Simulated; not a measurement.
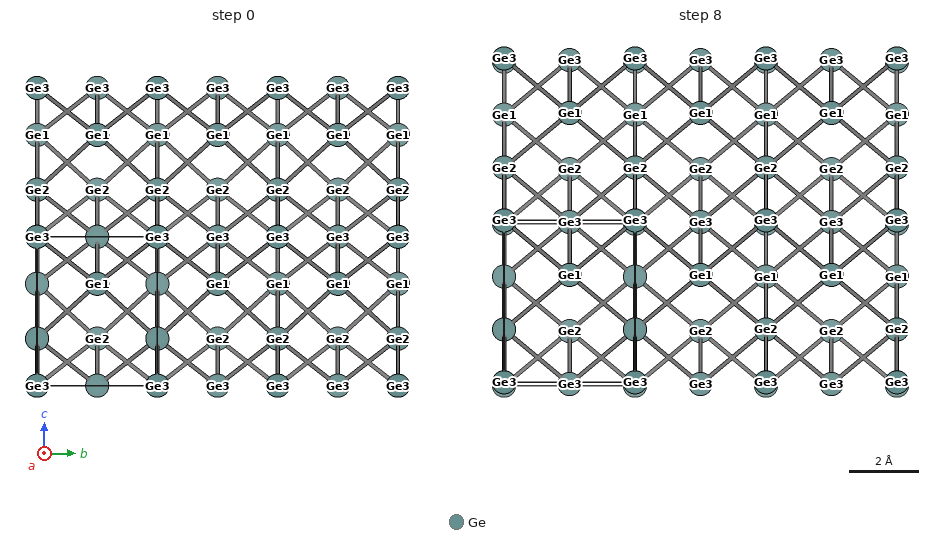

The structure of crystalline Ge (a generated structure, set up in C2/m) (coarse preliminary run) before (left) and after (right) a relaxation, at one scale.

Style: ball-and-stick. Shown: the conventional cell (2 times the calculation's cell), repeated 1 × 3 × 2 with one cell outlined, along the a axis. Lengths and directions refer to the drawn axes.

Level of theory: DFT PBE, scalar-relativistic, plane waves, PAW.

Input file:
```yaml
crystal:
  lattice:
    - [3.10778073, -1.75113981, 0.0]
    - [3.10778073, 1.75113981, 0.0]
    - [-0.1288232, 0.0, 4.3330201]
  atoms:
    - { symbol: Ge, position: [0.317687, 0.317687, 0.68403202] }
    - { symbol: Ge, position: [0.682313, 0.682313, 0.31596798] }
    - { symbol: Ge, position: [0.0, 0.0, 0.0] }
basis:
  ecutwfc: 420
kpoints:
  mp_grid: { grid: [6, 6, 4] }
hamiltonian:
  xc: pbe
scf:
  occupations: { method: gaussian, width: 0.1 }
  lower_state_search: "off"
output:
  forces: true
  stress: true
  eigenvalues: true
relax:
  adjacent_minimum: "off"
  f_tol: 0.04
  max_steps: 70
  cell: { stress_tol: 0.4 }
```

Launched with:
```bash
dft run input.yaml --threads 1 --pin off --max-ram 2560MiB --backend cpu --events-out ev --progress --plain --runs-dir out
```

Describe what moved and what it gained.

Answer. After 6 accepted moves (8 points after the start) the energy has fallen by 325 meV per atom. Largest force component: 0.64 eV/Å at the start, 0.0015 eV/Å at the end. Pressure: 29.05 GPa at the start and −0.03 GPa at the end. At 2 points the geometry stayed and the basis and grid were re-selected for the new cell (energy shift of 4.3 meV per atom at most each time). The largest moves relative to the cell, 0.13 Å, are those of Ge1 and Ge2. Ge1 goes along [1 0 −1]. The volume changes by +26.4 %, with a 6.216 → 6.632 Å (+6.7 %), b 3.502 → 3.812 Å (+8.9 %), c 4.335 → 4.714 Å (+8.8 %), β 91.7° → 90.0°. Near-neighbour distances that change, for instance: Ge1–Ge3 2.436 → 2.712 Å, Ge1–Ge3 (another image) 2.477 → 2.706 Å, Ge1–Ge2 2.498 → 2.706 Å, Ge1–Ge2 (another image) 2.810 → 2.713 Å. Bond angles that change, for instance: Ge2–Ge1–Ge3 171.4° → 180.0°, Ge2–Ge1–Ge2 84.2° → 89.8°, Ge2–Ge1–Ge3 95.5° → 90.2°. The space group, which depends on the tolerance, stays C2/m (No. 12).

The PBE cell relaxation behind this (3 atoms in its input) took 60 s (wall time) on one thread of AMD EPYC (Zen 3), with a peak memory of 0.38 GiB. The host was shared, and the program was a development build.
